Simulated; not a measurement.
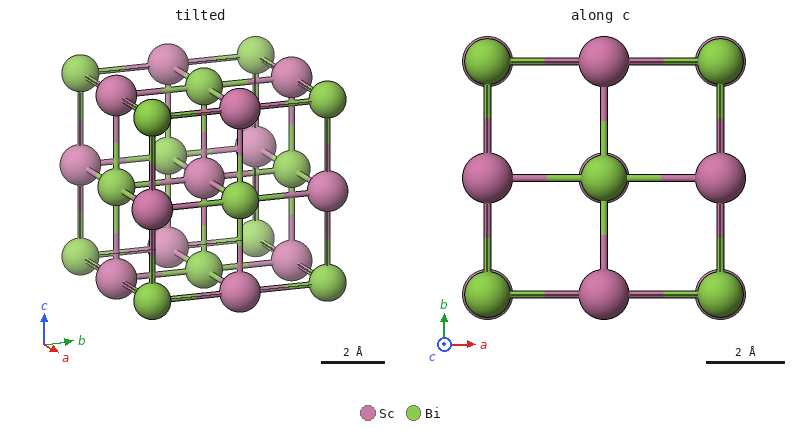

The crystal in a ball-and-stick representation, seen slightly off an axis and along the c axis. The box is the conventional unit cell; atoms on or close to its faces, edges and corners are drawn wherever they repeat.

ScBi, rock salt (NaCl type), space group Fm-3m (No. 225), a = 6.030 Å, b = 6.030 Å, c = 6.030 Å, α = 90.00°, β = 90.00°, γ = 90.00°. The structure comes from a structure type filled with these elements by a generator (whether the compound takes this form wasn't checked). Earlier steps of the study, as a rule a relaxation of our own, may have changed the cell and positions, so they can lie some per cent off the listed ones. It was the input of a calculation with the program.

This one geometry was computed with an electronic-structure code (DFT, plane waves, PAW) at five levels of theory: r2SCAN, PBEsol, LDA, PBE with spin-orbit coupling and PBE.

### Which level gives the highest pressure at this volume, and what does that say about its equilibrium volume?

Highest: PBE with spin-orbit coupling (-0.2 GPa) and PBE (0.0 GPa), which points to the largest equilibrium volume. Lowest, with the smallest volume: LDA (-4.7 GPa). Levels within 0.5 GPa of each other can't be told apart.

### How does the band gap change with the level of theory?

All levels give a metal.

### Collect the results in a table.

| level | cutoff (eV) | k-mesh of the run's cell | gap (eV) | pressure (GPa) |
| --- | --- | --- | --- | --- |
| r2SCAN | 500 | 10×10×10 | metal | -0.6 |
| PBEsol | 420 | 10×10×10 | metal | -2.7 |
| LDA | 420 | 10×10×10 | metal | -4.7 |
| PBE with spin-orbit coupling | 420 | 10×10×10 | metal | -0.2 |
| PBE | 420 | 10×10×10 | metal | 0.0 |

Gaps are taken on the k-mesh, the band path or extra points of each run.

Wall times with 2 atoms in the input: PBE single point, 1.2 s; LDA single point, 1.6 s; PBEsol single point, 1.6 s; r2SCAN single point, 4.6 s; PBE single point with spin-orbit coupling, 12 s. They ran on 2 threads of Arm Neoverse V1. Launch command: `dft run input.yaml --threads 2 --pin off --max-ram 2662MiB --backend cpu --events-out ev --progress --plain --runs-dir out`. Each time covers all that its run computed. The hosts were shared, so the times are rough. The program was a development build.
